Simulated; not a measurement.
## Density-of-states calculation of GdCu (part 1 of 2)

The run: density-of-states calculation of GdCu (Pm-3m, 2 atoms in the cell). Method and program: DFT PBE+U by linear response, scalar-relativistic, plane waves, PAW, spin-polarised.

It belongs to a series of runs on one base structure; here: U by linear-response. Figures and captions count atoms from 1; the log counts them from 0 in places.

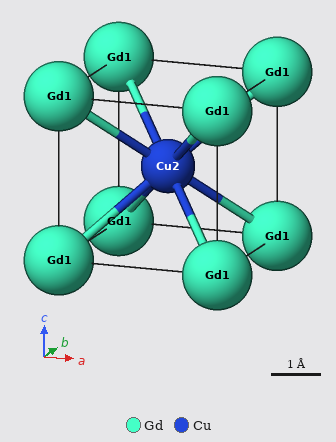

Figure 1. The input geometry (ball-and-stick view of the cell of the calculation, seen slightly off an axis; atoms are numbered from 1 in the order of the input).

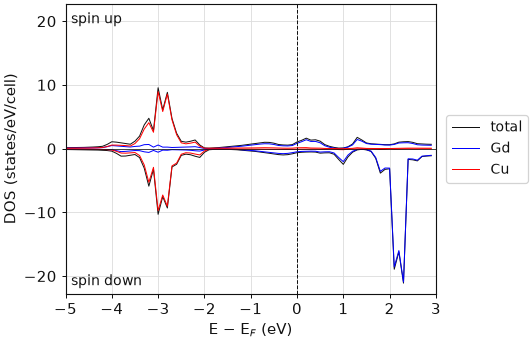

Figure 2. Density of states (projected on Löwdin-orthogonalised atomic shells), with energies from the Fermi level. There are states at the Fermi level: a metal at this level of theory.

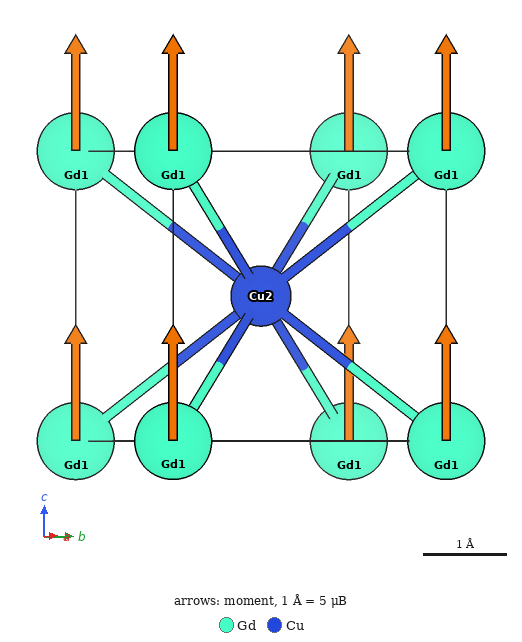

Figure 3. Magnetic moments of the sites as orange arrows (ball-and-stick view of the cell of the calculation, seen at an oblique angle; atoms are numbered from 1 in the order of the input); small moments hardly show. The run is collinear, so the axis drawn is arbitrary. Site moments: Gd1 (7.10 μB). They are counted near the atoms and needn't add up to the moment of the cell.

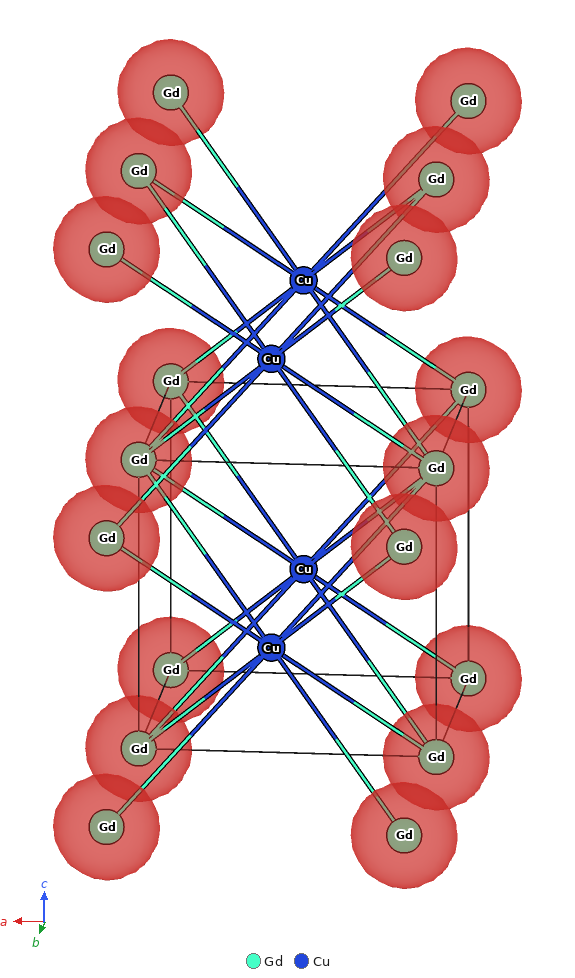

Figure 4. Isosurface of the spin density (up minus down) at +2 e/Å³ (red), seen at an oblique angle. Sticks mark near contacts. The outline is the cell set on symmetry axes. The cell of the calculation (2 atoms) carries 7.2 μB net. The fields are those of the smooth PAW valence density.

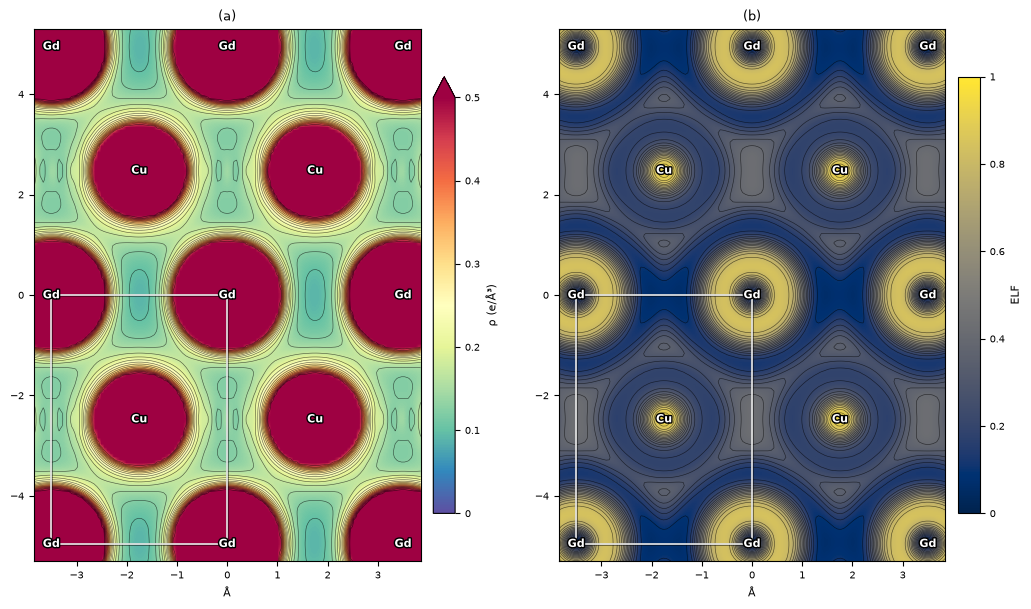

Figure 5. (a) valence electron density; (b) ELF on the (110) plane of the conventional cell. The section cuts through Gd and Cu sites. Gd–Cu (3.03 Å): ρ at the midpoint is about 0.17 e/Å³; the ELF is about 0.20 at the midpoint (no localised pair between them). Away from the nuclei the density in this plane falls to 0.09 e/Å³ at its lowest. The strong features right at Gd and Cu lie inside the PAW spheres (semicore, d or f shells) and say nothing about bonding.

The input that produced these results follows, with the program's output.

### Input file
```yaml
crystal:
  lattice:
    - [3.5020015762, 0.0, 0.0]
    - [0.0, 3.5020015762, 0.0]
    - [0.0, 0.0, 3.5020015762]
  atoms:
    - { symbol: Gd, position: [0.0, 0.0, 0.0], spin: 7.0 }
    - { symbol: Cu, position: [0.5, 0.5, 0.5] }
basis:
  ecutwfc: 420
  ecutrho_ratio: 4
kpoints:
  mp_grid: { grid: [8, 8, 8] }
hamiltonian:
  xc: pbe
  hubbard:
    sites: [{ species: Gd, l: f, u_eff: linear-response }]
    lr: { qmesh: [1, 1, 1] }
scf:
  occupations: { method: gaussian, width: 0.05 }
output:
  forces: true
  stress: true
  eigenvalues: true
  populations: true
  hubbard: { sites: [{ species: Gd, l: f }] }
  dos: { projected: true, de: 0.02 }
  write_density: true
  write_potential: true
  elf: true
  volumetric_format: npy
magnetization:
  spin_polarized: true
```

Run as:
```bash
dft run input.yaml --threads 4 --pin off --max-ram 6144MiB --backend cpu --events-out ev --progress --plain --runs-dir out
```

### What the program printed
```
Warning: output.stress: scf.convergence.dr2_threshold = 1e-7 eV (the SCF's general default) is looser than the 2e-10 eV advised for a printed stress (1e-10 eV for each atom of the cell: 2). What an SCF threshold leaves in a stress goes as its square root, and in the free energy as the threshold itself, and one threshold admits the most on a small cell: of the crystals measured, under no hybrid functional and no lock of the moments, on runs that ended without the residual-converged pass, on stresses that held no estimate of that error, the worst erred by over 100 MPa in a component at 1e-7 eV an atom and by under 5 at 1e-10. Set scf.convergence.dr2_threshold to 2e-10 eV or tighter. The threshold is an SCF's pass mark: one that does not reach it within its budget of iterations ends unconverged, or closes short of it on a stop that the run arms, and scf.convergence.dr2_threshold's page says what that costs each kind of run
Gd: projections on atomic orbitals take those of the free atom [Kr 4d10] 4f7 5s2 5p6 5d1 6s2, of charge +0.00 (hamiltonian.pseudopotentials.projection_atoms); the dataset's partial waves leave at most 2.5e-4 of an orbital's norm unspanned inside its sphere
Cu: projections on atomic orbitals take those of the free atom [Ne] 3s2 3p6 3d10 4s1, of charge +0.00 (hamiltonian.pseudopotentials.projection_atoms); the dataset's partial waves leave at most 2.0e-6 of an orbital's norm unspanned inside its sphere
Engine: dft, aarch64-unknown-linux-gnu
Pseudopotentials: kind: paw
Pseudopotential: Gd, paw, valence charge 18, recommended cutoff 420 eV (normal), Gd.paw
Pseudopotential: Cu, paw, valence charge 19, recommended cutoff 420 eV (normal), Cu.paw
Functional definition: PBE
  parameter kappa = 0.804
  parameter beta = 0.06672455060314922
  exchange = pbe_x(kappa = kappa, mu = beta*pi^2/3)
  correlation = pbe_c(beta = beta)
davidson cushion auto → off  (block headroom 5 ≥ Hubbard manifold empty extent 4; pin scf.eigensolver.cushion to override)
LR-U cycle 1: input U_eff = [0.000] eV
Crystal: 2 atoms, lattice volume = 42.949 Å³
Basis set: ecut = 420 eV, 847 PW (Γ), exchange–correlation on 48×48×48 points (8 copies of the dense FFT grid, shifted against one another)
Bands: 27, of which v1, the nominal top of the filled ones, is band 19 counted from 1 (18 counted from 0)
Symmetry: 48 space group operations
Space group: Pm-3m (ITA 221), of the structure as read, at distance tolerance 3.5e-5 Å
Magnetic group: BNS 221.92 (UNI 1594), of the structure as read, at distance tolerance 3.5e-5 Å
k-points: 35 of 512
Non-local potential: Gd, projectors of the file, l = 0: 3, l = 1: 2, l = 2: 2, l = 3: 3
Non-local potential: Cu, projectors of the file, l = 0: 3, l = 1: 2, l = 2: 3, l = 3: 1
PAW form: soft (Blöchl's): semilocal exchange-correlation on the pseudo side does not see the compensation charge
PAW one-centre angular grid: Gd, 590 points (default); XC on 64 Gauss nodes
PAW one-centre angular grid: Cu, 590 points (default); XC on 64 Gauss nodes
Initial density: superposition of atomic densities (chi_scale 0.1, normalization cell)
Starting moments: Σ|m| = 7 μB on 1 of 2 sites
Initial wavefunctions: pseudopotential atomic-orbital guess
Functional: x = pbe(κ = 0.804, μ = 0.2195149727645171), c = pbe(β = 0.06672455060314922)
iter 1 solved again at ethr=6.27e-2 eV; its pass at ethr=1.00e-1 eV (dr2=2.32e1 eV) is discarded
```

Timing: the run behind this (2 atoms in its input) needed 14 s of wall time on 4 threads of Arm Neoverse V1, with a peak memory of 0.54 GiB. The host was shared with other jobs. The program was a development build.
